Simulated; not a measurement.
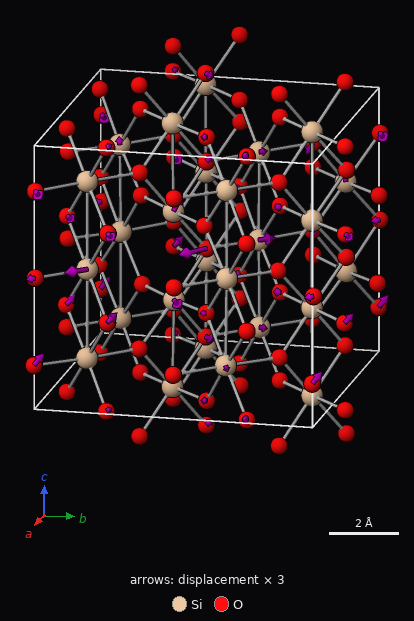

A relaxation of a defect cell of composition Si23O47. The starting structure is drawn; purple arrows show the displacements, 3 times their true length.

Style: ball-and-stick. Shown: the cell of the calculation (origin shifted), slightly off an axis.

Level of theory: DFT, PBEsol, PAW, plane waves. (plane-wave cutoff 420 eV; k-point mesh 1 × 1 × 1; mesh shifted by (0.25, 0.25, 0.25); no spin polarisation; atoms relaxed in a fixed cell; force threshold 0.03 eV/Å; at most 80 steps)

> What happened in the run?

After 9 geometry steps the energy has fallen by 5.807 eV per cell of the calculation. The largest force component goes from 3.6 to 0.022 eV/Å. The atom that moves furthest is an O atom (0.34 Å along [1 −1 0]). Largest moves by element: O 0.34 Å, Si 0.28 Å. The cell doesn't change. Some distances before and after: O–Si 1.792 → 2.332 Å, O–Si 1.817 → 1.634 Å, Si–Si 2.689 → 2.530 Å, O–Si 1.820 → 1.663 Å. Near contacts open: O–Si (1.79 → 2.33 Å). Among the angles between lasting bonds that change: Si–O–Si 99.0° → 129.5°, O–Si–O 179.0° → 158.4°, O–Si–O 177.1° → 158.5°. The run took 10 s on 1 × NVIDIA GB300 Max-Q with 8 threads of Arm Neoverse-V2, peak memory 1.6 GiB.

Limits of the set-up: the periodic images lie only 8.0 Å apart, so the values are limited by the cell's size.
